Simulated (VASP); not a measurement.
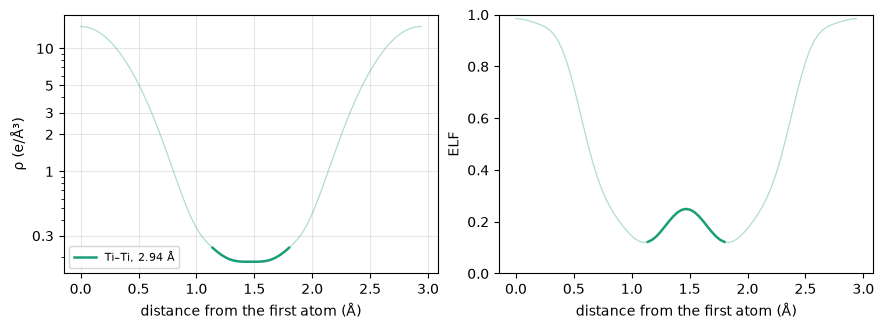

Figure. Ti. Valence pseudo-density and ELF along straight lines between neighbouring atoms. Thin, pale parts lie inside the atomic spheres.

Space group Fm-3m; a generated structure, not necessarily the stable one.

Method: Kohn-Sham DFT of a periodic cell, RPBE, VASP PAW PBE potentials, recommended (VASP).

The density is the valence pseudo-density of a PAW calculation; it isn't the true density close to the nuclei.

### What can be read from the curves?

Ti–Ti (2.94 Å): ρ is about 0.18 e/Å³ halfway; the ELF is about 0.25 at the midpoint: no shared electron pair shows on this line.

The RPBE single point behind this needed 24 s of wall time on one MPI rank of AMD EPYC 9R45 (Zen 5). The command was `mpirun -np 1 vasp_std > vasp.out`. The host was shared with other jobs.
